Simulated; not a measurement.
# KEuS2 (NaFeO2 type): how the settings move a calculation

How sensitive is a calculation of KEuS2 (NaFeO2 type) to its settings? A reference run comes first, then four runs with altered input.

Computed with an electronic-structure code (reference: DFT PBE+U, scalar-relativistic, plane waves, PAW, unless a step's input says otherwise).

4 further runs of the same task are left out: 4 that didn't finish.

## 1. Starting point

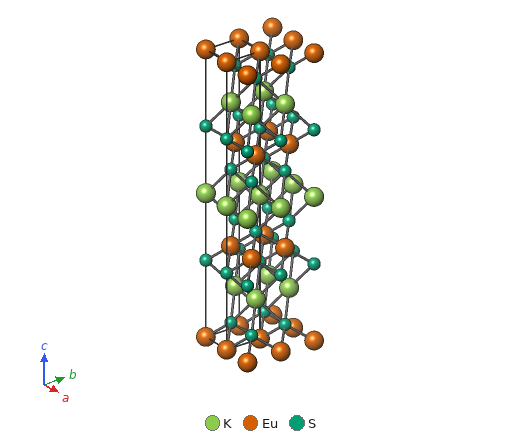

Start, viewed slightly off an axis; potassium green, europium orange, sulfur teal. 2×2×1 cells are drawn. Atoms on the faces are drawn again on the opposite ones. The cell drawn here is the conventional one.

As a file:

```xyz
4
Lattice="2.0338 1.1742 7.3834 -2.0338 1.1742 7.3834 0.0000 -2.3484 7.3834" Properties=species:S:1:pos:R:3 pbc="T T T"
K     0.0000    0.0000   11.0751
Eu    0.0000    0.0000    0.0000
S     0.0000    0.0000    5.9074
S     0.0000    0.0000   16.2427
```

## 2. The reference run

input.yaml reads:

```yaml
crystal:
  lattice:
    - [2.0337768949, 1.1742016378, 7.3833862131]
    - [-2.0337768949, 1.1742016378, 7.3833862131]
    - [0.0, -2.3484032754, 7.3833862131]
  atoms:
    - { symbol: K, position: [0.5, 0.5, 0.5] }
    - { symbol: Eu, position: [0.0, 0.0, 0.0], spin: 6.68 }
    - { symbol: S, position: [0.2667, 0.2667, 0.2667] }
    - { symbol: S, position: [0.7333, 0.7333, 0.7333] }
basis:
  ecutwfc: 420
  ecutrho_ratio: 4
kpoints:
  mp_grid: { grid: [8, 8, 8] }
hamiltonian:
  xc: pbe
  hubbard: { sites: [{ species: Eu, l: f, u_eff: 7.0 }] }
scf:
  occupations: { method: gaussian, width: 0.05 }
  lower_state_search: "off"
output:
  forces: true
  stress: true
  eigenvalues: true
  populations: true
magnetization:
  spin_polarized: true
relax:
  f_tol: 0.02
  max_steps: 40
  cell: { stress_tol: 0.2, fix: [volume] }
checkpoint:
  read: start.run
  write: ck
  compress: false
  write_wavefunctions: false
  write_every: 100000
```

Started as:

```sh
$ dft run input.yaml --threads 4 --pin off --max-ram 9216MiB --backend cpu --events-out ev --progress --plain --runs-dir out
```

Excerpt of the output:

```text
[...]
Basis set: ecut = 420 eV, 2041 PW (Γ), FFT grids on a1−a3, a2−a3, a3, exchange–correlation on 60×60×108 points (8 copies of the dense FFT grid, shifted against one another)
[...]
Magnetic group: BNS 166.97 (UNI 1327), of the structure as read, at distance tolerance 4.7e-5 Å
k-points: 65 of 512
[...]
SCF iter   1: F=—  HF=-12113.723585 eV  |F-HF|=—  |Δ(HF+E_count)|=         —  Δρ=1.67e-6 (↑1.67e-6 ↓4.21e-7)  dr2=1.29e-9  dr2_m=8.92e-10  M=6.000 μB ∫|m|=6.398 μB  β_m=0.30  ethr=1.56e-8  ⟨swp⟩=4.6  Hψ=28860  notcnv=0
preconditioner: auto → Resta (q_TF=auto, 2.300 Å⁻¹)  ε∞=3.6  [insulator: Δε(μ)=0.352 eV  Ē_g=13.177 eV  σ=0.050 eV  W_gap=1.00  n_scr=28 (ndim 8)  ℏωp=21.1 eV  f_vac=0.049  D(μ)=0.00/eV (n_scr^D=0)  ε∞_Penn≈3.6]
[...]
SCF iter   2: F=-12113.723585 eV  HF=-12113.723585 eV  |F-HF|=5.44e-9  |Δ(HF+E_count)|=   5.57e-8  Δρ=2.11e-6 (↑2.11e-6 ↓3.53e-7)  dr2=2.87e-9  dr2_m=1.28e-9  M=6.000 μB ∫|m|=6.398 μB  ethr=3.40e-12  ⟨swp⟩=5.9  Hψ=13478  notcnv=0
[...]
relax step   1: F+E_penalty+E_count = -12113.72358504 eV  Δ(F+E_penalty+E_count) = +0.000e0 eV  max|allowed force component| = 3.221e-1 eV/Å  Δτ_max = 0.0000 Å  P = +2.230 GPa  Ω = 105.792 Å³  fix = [volume]  reactions: volume +2.230 GPa  (2 SCF iters, dr2 thr
Basis set: ecut = 420 eV, 2029 PW (Γ), FFT grids on a1−a3, a2−a3, a3, exchange–correlation on 60×60×108 points (8 copies of the dense FFT grid, shifted against one another)
[...]
relax step   2: F+E_penalty+E_count = -12113.74574162 eV  Δ(F+E_penalty+E_count) = -2.216e-2 eV  max|allowed force component| = 2.122e-1 eV/Å  Δτ_max = 0.0711 Å  P = +1.112 GPa  Ω = 105.792 Å³  fix = [volume]  reactions: volume +1.112 GPa  (10 SCF iters, dr2 t
Basis set: ecut = 420 eV, 2033 PW (Γ), FFT grids on a1−a3, a2−a3, a3, exchange–correlation on 60×60×108 points (8 copies of the dense FFT grid, shifted against one another)
[...]
relax step   3: F+E_penalty+E_count = -12113.75198119 eV  Δ(F+E_penalty+E_count) = -6.240e-3 eV  max|allowed force component| = 1.925e-2 eV/Å  Δτ_max = 0.0294 Å  P = +1.505 GPa  Ω = 105.792 Å³  energy of the carried Pulay correction = +1.499e-17 eV  fix = [vol
[...]
SCF iter   7: F=—  HF=-12113.751950 eV  |F-HF|=—  |Δ(HF+E_count)|=   1.13e-9  Δρ=1.78e-6 (↑1.78e-6 ↓1.50e-7)  dr2=4.90e-9  dr2_m=7.44e-10  M=6.000 μB ∫|m|=6.461 μB  β_m=0.98  ethr=3.01e-12  ⟨swp⟩=2.2  Hψ=6012  notcnv=0
SCF iter   8: F=-12113.751950 eV  HF=-12113.751950 eV  |F-HF|=1.96e-10  |Δ(HF+E_count)|=  1.86e-10  Δρ=4.09e-7 (↑4.09e-7 ↓4.64e-8)  dr2=2.18e-10  dr2_m=4.00e-11  M=6.000 μB ∫|m|=6.461 μB  ethr=1.68e-12  ⟨swp⟩=3.3  Hψ=13544  notcnv=0
[...]
relax step   4: F+E_penalty+E_count = -12113.75195022 eV  Δ(F+E_penalty+E_count) = +3.097e-5 eV  max|allowed force component| = 1.910e-2 eV/Å  Δτ_max = 0.0000 Å  P = +1.505 GPa  Ω = 105.792 Å³  fix = [volume]  reactions: volume +1.505 GPa  stress off target by
[...]
SCF converged after 8 iterations
Magnetization: 6.0000 μB (22.0000 up, 16.0000 down)
[...]
Free energy (F): -12113.751950 eV
[...]
E sigma→0 (E₀):  -12113.751950 eV
[...]
Fermi energy:    6.430635 eV
[...]
  P = ⅓ Tr σ = 1.5046 GPa (15.046 kbar)
[...]
--- Relaxed structure (3 steps of the walk, 3 accepted, 1 SCFs on fresh bases) ---
[...]
```

Wall time 16 s (4 threads of Intel Xeon 6975P-C (Granite Rapids), shared host); peak memory 0.9 GiB.

## 3. Changing settings: ecutwfc 600 eV, accuracy medium, lower_state_search left out

input.yaml reads:

```yaml
crystal:
  lattice:
    - [2.06490882379, 1.1921756653, 7.162430887084]
    - [-2.06490882379, 1.1921756653, 7.162430887084]
    - [1.023081010022e-33, -2.384351330503, 7.162430887101]
  atoms:
    - { symbol: K, position: [0.5, 0.5, 0.5] }
    - { symbol: Eu, position: [-1.566330520879e-19, -1.566330520879e-19, -1.566330520946e-19], spin: 6.0 }
    - { symbol: S, position: [0.2648181687264, 0.2648181687264, 0.2648181687264] }
    - { symbol: S, position: [0.7351818312736, 0.7351818312736, 0.7351818312736] }
basis:
  ecutwfc: "600 eV"
  ecutrho_ratio: 4
kpoints:
  mp_grid: { grid: [8, 8, 8] }
hamiltonian:
  xc: pbe
  hubbard: { sites: [{ species: Eu, l: f, u_eff: 7.0 }] }
scf:
  occupations: { method: gaussian, width: 0.05 }
output:
  forces: true
  stress: true
magnetization:
  spin_polarized: true
accuracy: medium
```

Started as:

```sh
$ dft run input.yaml --threads 4 --pin off --max-ram 9216MiB --backend cpu --events-out ev --progress --plain --runs-dir out
```

The program printed, cut to the lines that bear on the results:

```text
Warning: RAYON_NUM_THREADS=4 ignored (pool sized by the plan → 4); use --threads N
[...]
K: projections on atomic orbitals take those of the free atom [Ne] 3s2 3p6 4s1, of charge +0.00 (hamiltonian.pseudopotentials.projection_atoms); the dataset's partial waves leave at most 2.3e-7 of an orbital's norm unspanned inside its sphere
Eu: projections on atomic orbitals take those of the free atom [Kr 4d10] 4f7 5s2 5p6 5d0 6s2, of charge +0.00 (hamiltonian.pseudopotentials.projection_atoms); the dataset's partial waves leave at most 1.0e-3 of an orbital's norm unspanned inside its sphere
S: projections on atomic orbitals take those of the free atom [Ne] 3s2 3p4, of charge +0.00 (hamiltonian.pseudopotentials.projection_atoms); the dataset's partial waves leave at most 1.6e-7 of an orbital's norm unspanned inside its sphere
[...]
Pseudopotentials: kind: paw
Pseudopotential: K, paw, valence charge 9, recommended cutoff 420 eV (normal), K.paw
Pseudopotential: Eu, paw, valence charge 17, recommended cutoff 420 eV (normal), Eu.paw
Pseudopotential: S, paw, valence charge 6, recommended cutoff 420 eV (normal), S.paw
Functional definition: PBE
[...]
Crystal: 4 atoms, lattice volume = 105.792 Å³
Basis set: ecut = 600 eV, 3497 PW (Γ), FFT grids on a1−a3, a2−a3, a3, exchange–correlation on 72×72×128 points (8 copies of the dense FFT grid, shifted against one another)
[...]
spin=Collinear: Resta preconditioning applied to the charge; magnetization (m = ρ↑ − ρ↓) channel mixes plain (no charge-response kernel on spin).
[...]
SCF iter  12: F=-12113.755121 eV  HF=-12113.755121 eV  |F-HF|=1.55e-8  |Δ(HF+E_count)|=   1.56e-7  Δρ=2.65e-6 (↑2.65e-6 ↓1.17e-6)  dr2=1.39e-8  dr2_m=1.85e-9  M=6.000 μB ∫|m|=6.461 μB  ethr=2.63e-10  ⟨swp⟩=11.7  Hψ=27642  notcnv=0
[...]
SCF converged after 30 iterations (18 of them in the search for the orbital order of the open f shells)
Magnetization: 6.0000 μB (22.0000 up, 16.0000 down)
Absolute magnetization: 6.4608 μB (∫|ρ↑−ρ↓|, with the PAW one-centre terms)
Spin contamination: 0.1031 ħ² per cell (⟨S²⟩ above its minimum at these occupations)
Per-site moments (μB) at R_I (Å): [(-0.005272594967924036, 1.313088946587855), (6.105437258262276, 1.155921863402943), (-0.09014102731352808, 1.155921863402943), (-0.0901410273135292, 1.155921863402943)]
Free energy (F): -12113.755121 eV
[...]
E sigma→0 (E₀):  -12113.755120 eV
Entropy (-TS):   -0.000001 eV (-0.000 meV/atom)
Fermi energy:    6.430191 eV
[...]
--- Forces (eV/Å), atoms counted from 1 ---
  atom   1  K     -0.00000000     0.00000000    -0.00000000
  atom   2  Eu    -0.00000000     0.00000000     0.00000000
  atom   3  S     -0.00000000    -0.00000000    -0.01906925
  atom   4  S      0.00000000     0.00000000     0.01906925
[...]
--- Stress (GPa, compression-positive) ---
        1.408551       0.000000       0.000000
        0.000000       1.408551       0.000000
        0.000000       0.000000       1.696318
  P = ⅓ Tr σ = 1.5045 GPa (15.045 kbar)
--- Band table (eV; the first three rows and the last of 130) ---
[...]
Occupation matrices written to <dir>
```

Wall time 34 s (4 threads of Intel Xeon 6975P-C (Granite Rapids), shared host); peak memory 1.1 GiB.

Changing the cutoff, accuracy level and search for lower states moves the energy by -0.8 meV/atom.

## 4. Variant: mp_grid.grid [3, 3, 3], accuracy low, lower_state_search left out

input.yaml reads:

```yaml
crystal:
  lattice:
    - [2.06490882379, 1.1921756653, 7.162430887084]
    - [-2.06490882379, 1.1921756653, 7.162430887084]
    - [1.023081010022e-33, -2.384351330503, 7.162430887101]
  atoms:
    - { symbol: K, position: [0.5, 0.5, 0.5] }
    - { symbol: Eu, position: [-1.566330520879e-19, -1.566330520879e-19, -1.566330520946e-19], spin: 6.0 }
    - { symbol: S, position: [0.2648181687264, 0.2648181687264, 0.2648181687264] }
    - { symbol: S, position: [0.7351818312736, 0.7351818312736, 0.7351818312736] }
basis:
  ecutwfc: 420
  ecutrho_ratio: 4
kpoints:
  mp_grid: { grid: [3, 3, 3] }
hamiltonian:
  xc: pbe
  hubbard: { sites: [{ species: Eu, l: f, u_eff: 7.0 }] }
scf:
  occupations: { method: gaussian, width: 0.05 }
output:
  forces: true
  stress: true
magnetization:
  spin_polarized: true
accuracy: low
```

Started as:

```sh
$ dft run input.yaml --threads 4 --pin off --max-ram 9216MiB --backend cpu --events-out ev --progress --plain --runs-dir out
```

The program printed, cut to the lines that bear on the results:

```text
Warning: RAYON_NUM_THREADS=4 ignored (pool sized by the plan → 4); use --threads N
[...]
K: projections on atomic orbitals take those of the free atom [Ne] 3s2 3p6 4s1, of charge +0.00 (hamiltonian.pseudopotentials.projection_atoms); the dataset's partial waves leave at most 2.3e-7 of an orbital's norm unspanned inside its sphere
Eu: projections on atomic orbitals take those of the free atom [Kr 4d10] 4f7 5s2 5p6 5d0 6s2, of charge +0.00 (hamiltonian.pseudopotentials.projection_atoms); the dataset's partial waves leave at most 1.0e-3 of an orbital's norm unspanned inside its sphere
S: projections on atomic orbitals take those of the free atom [Ne] 3s2 3p4, of charge +0.00 (hamiltonian.pseudopotentials.projection_atoms); the dataset's partial waves leave at most 1.6e-7 of an orbital's norm unspanned inside its sphere
[...]
Pseudopotentials: kind: paw
[...]
Absolute magnetization: 6.4422 μB (∫|ρ↑−ρ↓|, with the PAW one-centre terms)
Spin contamination: 0.1001 ħ² per cell (⟨S²⟩ above its minimum at these occupations)
Per-site moments (μB) at R_I (Å): [(-0.005384556032179428, 1.313088946587855), (6.100952760068775, 1.155921863402943), (-0.08526162228754305, 1.155921863402943), (-0.08526162228754319, 1.155921863402943)]
Free energy (F): -12113.692044 eV
[...]
E sigma→0 (E₀):  -12113.692037 eV
Entropy (-TS):   -0.000014 eV (-0.004 meV/atom)
Fermi energy:    6.445726 eV
[...]
--- Forces (eV/Å), atoms counted from 1 ---
  atom   1  K     -0.00000000     0.00000000     0.00000000
  atom   2  Eu    -0.00000000     0.00000000    -0.00000000
  atom   3  S     -0.00000000    -0.00000000    -0.00778802
  atom   4  S      0.00000000     0.00000000     0.00778802
[...]
--- Stress (GPa, compression-positive) ---
        1.714907       0.000000       0.000000
        0.000000       1.714907      -0.000000
        0.000000      -0.000000       1.601821
  P = ⅓ Tr σ = 1.6772 GPa (16.772 kbar)
--- Band table (eV; the first three rows and the last of 12) ---
[...]
Occupation matrices written to <dir>
```

Run time: 4.8 s. Hardware: 4 threads of Intel Xeon 6975P-C (Granite Rapids), shared host; peak memory 0.51 GiB.

Changing the k-point mesh, accuracy level and search for lower states moves the energy by +15.0 meV/atom.

## 5. Changed: xc_grid 2, mp_grid.grid [10, 10, 10], lower_state_search left out

input.yaml reads:

```yaml
crystal:
  lattice:
    - [2.06490882379, 1.1921756653, 7.162430887084]
    - [-2.06490882379, 1.1921756653, 7.162430887084]
    - [1.023081010022e-33, -2.384351330503, 7.162430887101]
  atoms:
    - { symbol: K, position: [0.5, 0.5, 0.5] }
    - { symbol: Eu, position: [-1.566330520879e-19, -1.566330520879e-19, -1.566330520946e-19], spin: 6.0 }
    - { symbol: S, position: [0.2648181687264, 0.2648181687264, 0.2648181687264] }
    - { symbol: S, position: [0.7351818312736, 0.7351818312736, 0.7351818312736] }
basis:
  ecutwfc: 420
  ecutrho_ratio: 4
  xc_grid: 2
kpoints:
  mp_grid: { grid: [10, 10, 10] }
hamiltonian:
  xc: pbe
  hubbard: { sites: [{ species: Eu, l: f, u_eff: 7.0 }] }
scf:
  occupations: { method: gaussian, width: 0.05 }
output:
  forces: true
  stress: true
magnetization:
  spin_polarized: true
```

Started as:

```sh
$ dft run input.yaml --threads 4 --pin off --max-ram 9216MiB --backend cpu --events-out ev --progress --plain --runs-dir out
```

The program printed, cut to the lines that bear on the results:

```text
Warning: RAYON_NUM_THREADS=4 ignored (pool sized by the plan → 4); use --threads N
[...]
K: projections on atomic orbitals take those of the free atom [Ne] 3s2 3p6 4s1, of charge +0.00 (hamiltonian.pseudopotentials.projection_atoms); the dataset's partial waves leave at most 2.3e-7 of an orbital's norm unspanned inside its sphere
Eu: projections on atomic orbitals take those of the free atom [Kr 4d10] 4f7 5s2 5p6 5d0 6s2, of charge +0.00 (hamiltonian.pseudopotentials.projection_atoms); the dataset's partial waves leave at most 1.0e-3 of an orbital's norm unspanned inside its sphere
S: projections on atomic orbitals take those of the free atom [Ne] 3s2 3p4, of charge +0.00 (hamiltonian.pseudopotentials.projection_atoms); the dataset's partial waves leave at most 1.6e-7 of an orbital's norm unspanned inside its sphere
[...]
Pseudopotentials: kind: paw
[...]
Spin contamination: 0.1030 ħ² per cell (⟨S²⟩ above its minimum at these occupations)
Per-site moments (μB) at R_I (Å): [(-0.0052699201598387976, 1.313088946587855), (6.10552468088849, 1.155921863402943), (-0.09013049851478895, 1.155921863402943), (-0.09013049851478944, 1.155921863402943)]
Free energy (F): -12113.752019 eV
[...]
E sigma→0 (E₀):  -12113.752019 eV
Entropy (-TS):   -0.000001 eV (-0.000 meV/atom)
Fermi energy:    6.428828 eV
[...]
--- Forces (eV/Å), atoms counted from 1 ---
  atom   1  K      0.00000000    -0.00000000     0.00000000
  atom   2  Eu     0.00000000     0.00000000     0.00000000
  atom   3  S     -0.00000000    -0.00000000    -0.01916269
  atom   4  S      0.00000000     0.00000000     0.01916269
[...]
--- Stress (GPa, compression-positive) ---
        1.407251       0.000000       0.000000
        0.000000       1.407251       0.000000
        0.000000       0.000000       1.697429
  P = ⅓ Tr σ = 1.5040 GPa (15.040 kbar)
--- Band table (eV; the first three rows and the last of 232) ---
[...]
Occupation matrices written to <dir>
```

Wall time 42 s (4 threads of Intel Xeon 6975P-C (Granite Rapids), shared host); peak memory 1 GiB.

Changing the k-point mesh and search for lower states leaves the energy as it was (0.0 meV/atom).

## 6. Variant: dr2_threshold 1.0e-09, lower_state_search left out

input.yaml reads:

```yaml
crystal:
  lattice:
    - [2.06490882379, 1.1921756653, 7.162430887084]
    - [-2.06490882379, 1.1921756653, 7.162430887084]
    - [1.023081010022e-33, -2.384351330503, 7.162430887101]
  atoms:
    - { symbol: K, position: [0.5, 0.5, 0.5] }
    - { symbol: Eu, position: [-1.566330520879e-19, -1.566330520879e-19, -1.566330520946e-19], spin: 6.0 }
    - { symbol: S, position: [0.2648181687264, 0.2648181687264, 0.2648181687264] }
    - { symbol: S, position: [0.7351818312736, 0.7351818312736, 0.7351818312736] }
basis:
  ecutwfc: 420
  ecutrho_ratio: 4
kpoints:
  mp_grid: { grid: [8, 8, 8] }
hamiltonian:
  xc: pbe
  hubbard: { sites: [{ species: Eu, l: f, u_eff: 7.0 }] }
scf:
  occupations: { method: gaussian, width: 0.05 }
  convergence: { dr2_threshold: 1.0e-09 }
output:
  forces: true
  stress: true
  write_density: true
  write_potential: true
  elf: true
  volumetric_format: npy
magnetization:
  spin_polarized: true
```

Started as:

```sh
$ dft run input.yaml --threads 4 --pin off --max-ram 9216MiB --backend cpu --events-out ev --progress --plain --runs-dir out
```

The program printed, cut to the lines that bear on the results:

```text
Warning: output.stress: scf.convergence.dr2_threshold = 1e-9 eV is looser than the 4e-10 eV advised for a printed stress (1e-10 eV for each atom of the cell: 4). What an SCF threshold leaves in a stress goes as its square root, and in the free energy as the threshold itself, and one [...]
Warning: RAYON_NUM_THREADS=4 ignored (pool sized by the plan → 4); use --threads N
[...]
K: projections on atomic orbitals take those of the free atom [Ne] 3s2 3p6 4s1, of charge +0.00 (hamiltonian.pseudopotentials.projection_atoms); the dataset's partial waves leave at most 2.3e-7 of an orbital's norm unspanned inside its sphere
Eu: projections on atomic orbitals take those of the free atom [Kr 4d10] 4f7 5s2 5p6 5d0 6s2, of charge +0.00 (hamiltonian.pseudopotentials.projection_atoms); the dataset's partial waves leave at most 1.0e-3 of an orbital's norm unspanned inside its sphere
[...]
SCF converged after 34 iterations (18 of them in the search for the orbital order of the open f shells)
Magnetization: 6.0000 μB (22.0000 up, 16.0000 down)
Absolute magnetization: 6.4607 μB (∫|ρ↑−ρ↓|, with the PAW one-centre terms)
Spin contamination: 0.1030 ħ² per cell (⟨S²⟩ above its minimum at these occupations)
Per-site moments (μB) at R_I (Å): [(-0.005271913517919207, 1.313088946587855), (6.105524020384702, 1.155921863402943), (-0.09011178468373476, 1.155921863402943), (-0.0901117846837349, 1.155921863402943)]
Free energy (F): -12113.751950 eV
[...]
E sigma→0 (E₀):  -12113.751950 eV
Entropy (-TS):   -0.000001 eV (-0.000 meV/atom)
Fermi energy:    6.430637 eV
[...]
--- Forces (eV/Å), atoms counted from 1 ---
  atom   1  K      0.00000000     0.00000000     0.00000000
  atom   2  Eu     0.00000000     0.00000000    -0.00000000
  atom   3  S     -0.00000000    -0.00000000    -0.01909995
  atom   4  S      0.00000000     0.00000000     0.01909995
[...]
--- Stress (GPa, compression-positive) ---
        1.408064       0.000000       0.000000
        0.000000       1.408064       0.000000
        0.000000       0.000000       1.697627
  P = ⅓ Tr σ = 1.5046 GPa (15.046 kbar)
--- Band table (eV; the first three rows and the last of 130) ---
[...]
Occupation matrices written to <dir>
```

Run time: 25 s. Hardware: 4 threads of Intel Xeon 6975P-C (Granite Rapids), shared host; peak memory 0.8 GiB.

The changed input (convergence setting and search for lower states) leaves the energy the same to the digits printed.

## 7. All runs together

| run | ending | energy change | pressure (GPa) | gap (eV) | abs. moment (μB) | force (eV/Å) | cycles | time |
| --- | --- | --- | --- | --- | --- | --- | --- | --- |
| reference | converged | 0 | 1.5 | 0.25 | 6.46 | 0.02 | - | 16 s |
| 1: ecutwfc 600 eV, accuracy medium, lower_state_search left out | converged | -0.8 meV/atom | 1.5 | 0.25 | 6.46 | 0.02 | 30 | 34 s |
| 2: mp_grid.grid [3, 3, 3], accuracy low, lower_state_search left out | converged | +15.0 meV/atom | 1.7 | 0.24 | 6.44 | 0.01 | 29 | 4.8 s |
| 3: xc_grid 2, mp_grid.grid [10, 10, 10], lower_state_search left out | converged | 0.0 meV/atom | 1.5 | 0.25 | 6.46 | 0.02 | 32 | 42 s |
| 4: dr2_threshold 1.0e-09, lower_state_search left out | converged | 0.0 meV/atom | 1.5 | 0.25 | 6.46 | 0.02 | 34 | 25 s |

Times don't compare one to one where runs were asked for different outputs or read a saved state (see the inputs); cycles may leave out searches for a lower state.

What this shows: Of the converged runs whose energies compare with the reference's, «mp_grid.grid [3, 3, 3], accuracy low, lower_state_search left out» moves the energy most (+15.0 meV/atom). The gap of the reference lacks spin-orbit coupling, though the cell holds Eu.
